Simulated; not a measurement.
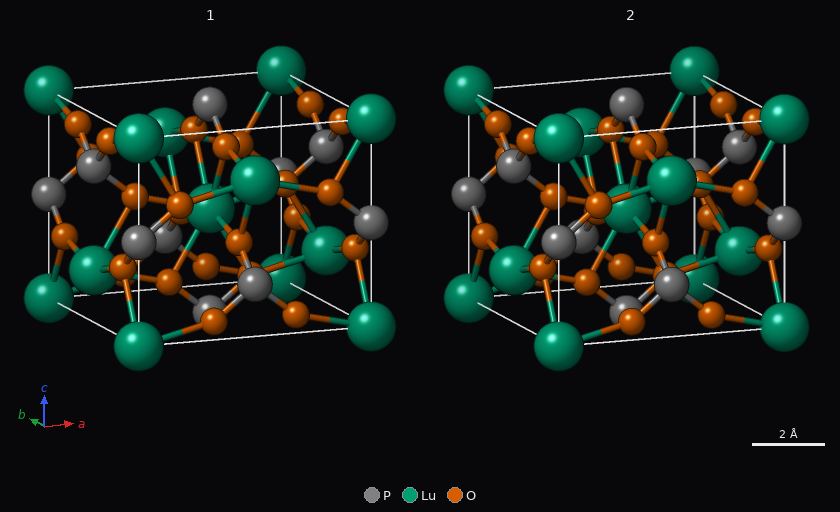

Two geometries of solid LuPO4 (built on the zircon type): one is the relaxed structure, the other was perturbed away from it. A ball-and-stick model of the conventional cell (2 times the calculation's cell), seen slightly off an axis. Lengths and directions refer to the drawn axes.

Method: DFT r2SCAN, scalar-relativistic, plane waves, PAW. (plane-wave cutoff 500 eV; k-point mesh 4 × 4 × 4; occupations gaussian; smearing width 0.05 eV; no spin polarisation)

Question: Which one is perturbed?

Answer: Structure 1 is the perturbed one. The cell is strained by +3.0 % along a and none across it (volume +2.9 %), the atoms keeping their fractional coordinates. No relaxation follows. It costs 13.3 meV per atom. The pressure goes from −0.2 to −5.4 GPa. The principal stresses (compression positive) are −0.2 GPa along b, −3.9 GPa along c, −12.0 GPa along a. The largest forces, 1.1 eV/Å, act on P and O. Some distances before and after: Lu–O 2.261 → 2.259 to 2.323 Å, O–P 1.540 → 1.540 to 1.568 Å, Lu–O 2.344 → 2.343 to 2.362 Å. The space group (tolerance 0.01 Å) goes from I4_1/amd (No. 141) to Imma (No. 74).

Wall-clock times with 12 atoms in the input: r2SCAN single point, 6.9 s; r2SCAN fixed-volume relaxation, 23 s. They ran on 4 threads of Arm Neoverse V2. Each time covers all that its run computed. The hosts were shared with other jobs. The program was a development build.
